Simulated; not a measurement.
System: Gd₂SeO₂, space group P-3m1 (No. 164) (cell built by us, not taken from a database).

The given structure:
```yaml
crystal:
  lattice:
    - [3.87509, 0.00000, 0.00000]
    - [-1.93755, 3.35593, 0.00000]
    - [0.00000, 0.00000, 6.84661]
  atoms:
    - { symbol: Gd, position: [0.33333, 0.66667, 0.28823] }
    - { symbol: Gd, position: [0.66667, 0.33333, 0.71177] }
    - { symbol: O, position: [0.33333, 0.66667, 0.62634] }
    - { symbol: O, position: [0.66667, 0.33333, 0.37366] }
    - { symbol: Se, position: [0.00000, 0.00000, 0.00000] }
```

Computed with an electronic-structure code: plane-wave density functional theory, PAW datasets, Gaussian smearing 0.05 eV: exact-exchange functionals without U on one cell and mesh, beside the semilocal answer with the U of the atom table. All runs: collinear spin. The state reached is antiferromagnetic.

k mesh 4×4×2.

The semilocal start, PBE+U, gives a gap of 2.45 eV; key: 1 = revPBE0 (fraction 0.25); 2 = PBE0 form (fraction 0.1); 3 = HSE06 form (fraction 0.3).

Describe the result: the band gap by functional.

No. 2 gives 2.912 eV, no. 3 3.574 eV and no. 1 4.157 eV.

| functional | band gap (eV) | pressure (GPa) | largest site moment (μB) |
| --- | --- | --- | --- |
| no. 1 | 4.157 | 3.1 | 6.88 |
| no. 2 | 2.912 | 2.1 | 6.84 |
| no. 3 | 3.574 | 1.0 | 6.89 |

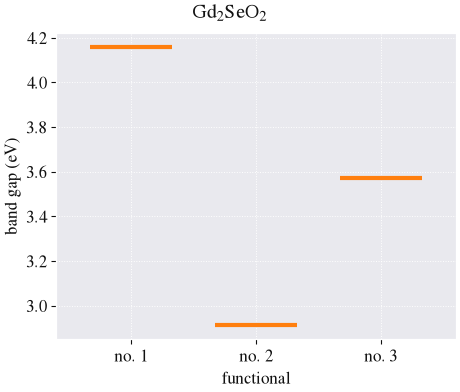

Caveats: coarse k-point mesh; no spin-orbit coupling, which matters for these elements; not tested for a lower state; state of the open shells carried from another run; stress loosely converged.

Cost: 4 timed runs behind this (inputs of 5 atoms) needed 1.8 to 25 s of wall time each, on 8 threads of Arm Neoverse V1. Among them: PBE+U single point, 1.8 s; revPBE0 single point, 24 s. Launch command: `dft run input.yaml --threads 8 --pin off --max-ram 12288MiB --backend cpu --events-out ev --progress --plain --runs-dir out`. The times give a sense of scale, and aren't a controlled comparison. The hosts were shared, so the times are rough. The program was a development build.
